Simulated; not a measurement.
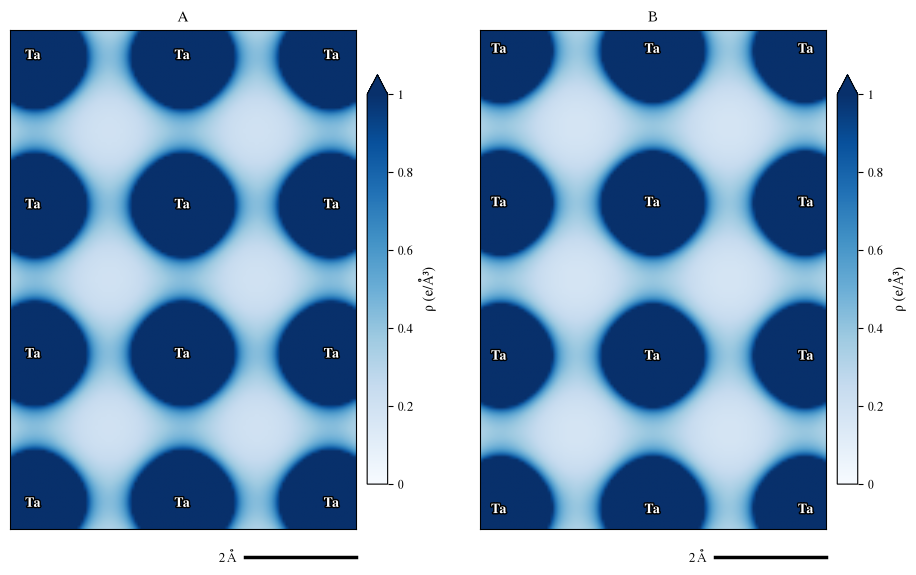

Ta. The valence charge density (pseudo) of two cells that differ in size, on the (001) plane of each (indices in the axes of the calculation cell), at one length scale and on one colour scale: B has 21.0 Å³ an atom and A 19.3.

Theory: DFT, RPBE, plane waves (420 eV) with PAW, scalar-relativistic.

The larger cell:

```cif
data_structure
_symmetry_space_group_name_H-M 'P 1'
_symmetry_Int_Tables_number 1
_cell_length_a 2.7602
_cell_length_b 2.7602
_cell_length_c 2.7602
_cell_angle_alpha 90.000
_cell_angle_beta 90.000
_cell_angle_gamma 90.000
_cell_volume 21.03
loop_
_atom_site_label
_atom_site_type_symbol
_atom_site_fract_x
_atom_site_fract_y
_atom_site_fract_z
_atom_site_occupancy
Ta1 Ta 0.00000 0.00000 0.00000 1
```

The smaller cell: a = 2.685 Å, b = 2.685 Å, c = 2.685 Å, α = 90.00°, β = 90.00°, γ = 90.00°.

**What changes from the larger cell to the smaller?**

From the larger cell to the smaller, the shortest Ta–Ta contact goes from 2.76 to 2.68 Å, and the density at its midpoint from 0.39 to 0.43 e/Å³; the pressure goes from 0.0 to 13 GPa.

Run times: of two timed runs behind this (RPBE equation of state), the shorter took 0.87 s of wall time and the longer 0.93 s, on 2 threads of Intel Xeon 6975P-C (Granite Rapids). The hosts were shared, so the times are rough. The program was a development build.
